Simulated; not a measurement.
System: Au, space group P6_3/mmc (No. 194).

The given structure:
```cif
data_structure
_symmetry_space_group_name_H-M 'P 1'
_symmetry_Int_Tables_number 1
_cell_length_a 2.9798
_cell_length_b 2.9798
_cell_length_c 5.0685
_cell_angle_alpha 90.000
_cell_angle_beta 90.000
_cell_angle_gamma 120.000
_cell_volume 38.97
loop_
_atom_site_label
_atom_site_type_symbol
_atom_site_fract_x
_atom_site_fract_y
_atom_site_fract_z
_atom_site_occupancy
Au1 Au 0.33333 0.66667 0.25000 1
Au2 Au 0.66667 0.33333 0.75000 1
```

Computed with an electronic-structure code: plane-wave DFT, scalar-relativistic PAW made under PBE with cores redone for the functional, no dispersion; the given relaxed cell is scaled uniformly, energy at zero smearing counts from the unscaled cell, pressure at the given Fermi-Dirac smearing is positive in compression. Level: BLYP, no spin polarisation.

wave cutoff 420 eV; smearing width 0.1 eV; k mesh 14×14×7.

V(given) is 19.49 Å³/atom.

What does the calculation give for the energy change per atom and pressure against V/V(given)? The V/V(given) takes the values 0.88, 0.92, 0.96, 1.00, 1.04, 1.08, 1.12.

A third-order Birch–Murnaghan fit gives V0 = 19.54 Å³/atom, B0 = 101 GPa and B′ = 5.9. The energy change per atom is 124 meV at V/V(given) 0.88 and 65 meV at 1.12; the lowest computed point is at V/V(given) 1.00 (0 meV), and no other minimum shows. The pressure falls from 19.36 GPa at V/V(given) 0.88 to −8.06 GPa at 1.12, and changes sign near 1.00.

| V/V(given) | energy change per atom (meV) | pressure (GPa) |
| --- | --- | --- |
| 0.88 | 124 | 19.36 |
| 0.92 | 51 | 11.18 |
| 0.96 | 12 | 4.96 |
| 1.00 | 0 | 0.23 |
| 1.04 | 8 | −3.35 |
| 1.08 | 31 | −6.06 |
| 1.12 | 65 | −8.06 |

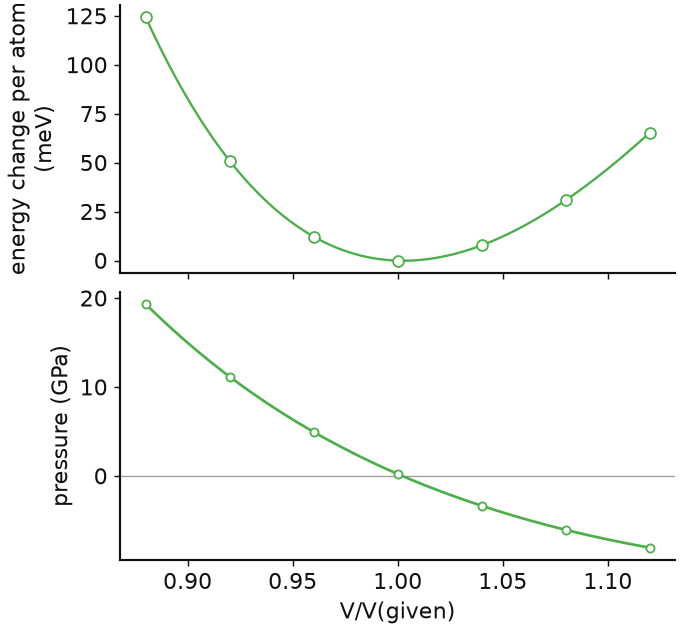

Time and hardware: 7 timed runs behind this (BLYP equation of state; inputs of 2 atoms) needed 1.8 to 3.4 s of wall time each (median 1.9 s), on 2 threads (processor not recorded). The program was a development build.
